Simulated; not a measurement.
## Single-point calculation of NaTiSe$_{2}$ (part 1 of 3)

NaTiSe$_{2}$ (4 atoms in the cell), computed with DFT LDA+U, scalar-relativistic, plane waves, PAW, Ueff = 2 eV on Ti atom 2 d, spin-polarised.

The structure was built on a prototype by a generator; it need not be a known phase. It belongs to a series of runs on one base structure; here: site moments held. Figures and captions count atoms from 1; the log counts them from 0 in places.

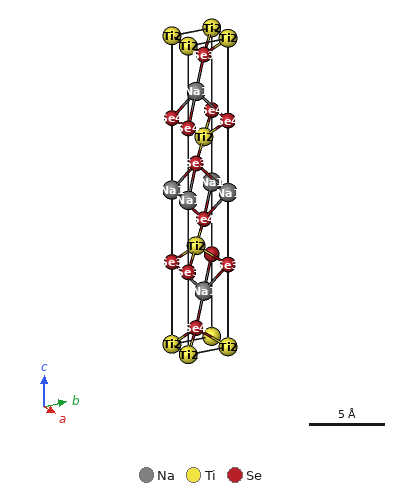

Figure 1. The structure as given in the input (ball-and-stick view of the cell 3 times as large as that of the calculation, set on its symmetry axes, seen slightly off an axis; atoms are numbered from 1 in the order of the input). An atom can appear more than once, as a periodic image. Near neighbours in the periodic cell (some may lie outside the picture): Na has 6 Se at 3.08 Å; Ti has 6 Se at 2.65 Å; Se has 3 Na at 3.08 Å and 3 Ti at 2.65 Å.

## Results in brief

- outcome: converged
- space group (tolerance 0.01 Å): R-3m (166)
- electrons treated: 53
- free energy: −14685.9692 eV
- Fermi energy: 8.192 eV
- gap on the k-point mesh: none (metallic)
- net moment of the cell: 0.39 μB
- integrated absolute moment: 0.40 μB
- pressure: −5.97 GPa
- largest force (length of the vector): 0.185 eV/Å
- hardware: 2 threads of Arm Neoverse N1, 16 GiB of memory available, shared host
- wall time: 50 s (CPU time 97 s)
- peak memory: 0.57 GiB

## Notes

Notes on the run: no lower state was ruled out; the SCF threshold is looser than advised for the printed stress. The cell is under a tension of 6.0 GPa at this level, so it is not at its volume of zero pressure.

## Input
```yaml
crystal:
  lattice:
    - [1.94251647, 1.12151241, 7.05207605]
    - [-1.94251647, 1.12151241, 7.05207605]
    - [0.0, -2.24302481, 7.05207605]
  atoms:
    - { symbol: Na, position: [0.5, 0.5, 0.5] }
    - { symbol: Ti, position: [0.0, 0.0, 0.0], spin: 0.27 }
    - { symbol: Se, position: [0.2667, 0.2667, 0.2667] }
    - { symbol: Se, position: [0.7333, 0.7333, 0.7333] }
basis:
  ecutwfc: 420
  ecutrho_ratio: 4
kpoints:
  mp_grid: { grid: [6, 6, 6] }
hamiltonian:
  xc: lda
  hubbard: { sites: [{ site: 1, l: d, u_eff: 2.0 }] }
scf:
  occupations: { method: gaussian, width: 0.05 }
  lower_state_search: "off"
  max_iter: 150
output:
  forces: true
  stress: true
  eigenvalues: true
  populations: true
  hubbard: { sites: [{ site: 1, l: d }] }
magnetization:
  spin_polarized: true
  spin_locking: { lock_spins: true }
```

Run as:
```bash
dft run input.yaml --threads 2 --pin off --max-ram 3072MiB --backend cpu --events-out ev --progress --plain --runs-dir out
```

## What the program printed
```
Warning: output.stress: scf.convergence.dr2_threshold = 1e-7 eV (the SCF's general default) is looser than the 4e-10 eV advised for a printed stress (1e-10 eV for each atom of the cell: 4). What an SCF threshold leaves in a stress goes as its square root, and in the free energy as the threshold itself, and one threshold admits the most on a small cell: of the crystals measured, under no hybrid functional and no lock of the moments, on runs that ended without the residual-converged pass, on stresses that held no estimate of that error, the worst erred by over 100 MPa in a component at 1e-7 eV an atom and by under 5 at 1e-10. Set scf.convergence.dr2_threshold to 4e-10 eV or tighter. The threshold is an SCF's pass mark: one that does not reach it within its budget of iterations ends unconverged, or closes short of it on a stop that the run arms, and scf.convergence.dr2_threshold's page says what that costs each kind of run
Warning: output.stress: the lock of the moments that magnetization.spin_locking holds to the close lets an SCF meet its threshold on dr2 anywhere within the lock's freeze window, and the stress can move with the moments there: no threshold on dr2 bounds that. The window is the square root of the freeze energy over magnetization.spin_locking.lambda. Set magnetization.spin_locking.freeze_energy_tol to 1e-7 of magnetization.spin_locking.lambda or tighter (1e-7 eV at magnetization.spin_locking.lambda's default), and hold the SCF's own gates tight with it: the threshold on dr2 and, on a non-collinear run, whose gate on the magnetisation can be let go, scf.convergence.magnetization_residual_energy_tol, under 2e-7 eV over the cell's volume in cubic angstroms (a run under these bars is not thereby shown to hold its stress)
basis.fft_grid_basis auto: the FFT boxes are laid along the combinations [[1, 0, -1], [0, 1, -1], [0, 0, 1]] of the cell's own vectors, 3.885, 3.885 and 7.400 Å long. The dense box has 27×27×50 points. Along the cell's own vectors, as sized, it would have 50×50×50, 3.43 times as many. Of the 12 symmetry operations that the crystal satisfies within crystal.symmetry.tolerance (time reversal apart; of a slab, those that keep its plane) the dense box along the cell's own vectors carries 12, and the one as laid loses 8 of those. basis.fft_grid_basis: typed keeps the cell's own vectors: state it where this run's energies or levels are differenced outside the engine with another run's, or held beside a run that keeps those vectors.
Na: projections on atomic orbitals take those of the free atom [He] 2s2 2p6 3s1, of charge +0.00 (hamiltonian.pseudopotentials.projection_atoms); the dataset's partial waves leave at most 1.8e-8 of an orbital's norm unspanned inside its sphere
Ti: projections on atomic orbitals take those of the free atom [Ne] 3s2 3p6 3d2 4s2, of charge +0.00 (hamiltonian.pseudopotentials.projection_atoms); the dataset's partial waves leave at most 4.1e-7 of an orbital's norm unspanned inside its sphere
Se: projections on atomic orbitals take those of the free atom [Ar] 3d10 4s2 4p4, of charge +0.00 (hamiltonian.pseudopotentials.projection_atoms); the dataset's partial waves leave at most 2.3e-6 of an orbital's norm unspanned inside its sphere
Engine: dft, aarch64-unknown-linux-gnu
Pseudopotentials: kind: paw
Pseudopotential: Na, paw, valence charge 9, recommended cutoff 420 eV (normal), Na.paw
Pseudopotential: Ti, paw, valence charge 12, recommended cutoff 420 eV (normal), Ti.paw
Pseudopotential: Se, paw, valence charge 16, recommended cutoff 420 eV (normal), Se.paw
Functional definition: SPW92
  exchange = slater_x
  correlation = pw_c
Crystal: 4 atoms, lattice volume = 92.180 Å³
Basis set: ecut = 420 eV, 1811 PW (Γ), FFT grids on a1−a3, a2−a3, a3
Bands: 32, of which v1, the nominal top of the filled ones, is band 27 counted from 1 (26 counted from 0)
Symmetry: 12 space group operations
Space group: R-3m (ITA 166), of the structure as read, at distance tolerance 4.5e-5 Å
Magnetic group: BNS 166.97 (UNI 1327), of the structure as read, at distance tolerance 4.5e-5 Å
k-points: 32 of 216
Non-local potential: Na, projectors of the file, l = 0: 3, l = 1: 2, l = 2: 1
Non-local potential: Ti, projectors of the file, l = 0: 3, l = 1: 2, l = 2: 3, l = 3: 1
Non-local potential: Se, projectors of the file, l = 0: 2, l = 1: 2, l = 2: 3, l = 3: 1
PAW form: soft (Blöchl's): semilocal exchange-correlation on the pseudo side does not see the compensation charge
PAW frozen core: Na, regenerated for the run's functional, and the local potential with it (the file was generated under x = pbe(κ = 0.804, μ = 0.2195149727645171), c = pbe(β = 0.06672455060314922))
PAW frozen core: Ti, regenerated for the run's functional, and the local potential with it (the file was generated under x = pbe(κ = 0.804, μ = 0.2195149727645171), c = pbe(β = 0.06672455060314922))
PAW frozen core: Se, regenerated for the run's functional, and the local potential with it (the file was generated under x = pbe(κ = 0.804, μ = 0.2195149727645171), c = pbe(β = 0.06672455060314922))
PAW one-centre angular grid: Na, 110 points (default); XC on 64 Gauss nodes
PAW one-centre angular grid: Ti, 590 points (default); XC on 64 Gauss nodes
PAW one-centre angular grid: Se, 590 points (default); XC on 64 Gauss nodes
Initial density: superposition of atomic densities (chi_scale 0.1, normalization cell, long waves kept (reshape's long-wave potential 0.20 eV rms))
Starting moments: Σ|m| = 0.27 μB on 1 of 4 sites
Initial wavefunctions: pseudopotential atomic-orbital guess
Functional: x = slater, c = lda
```
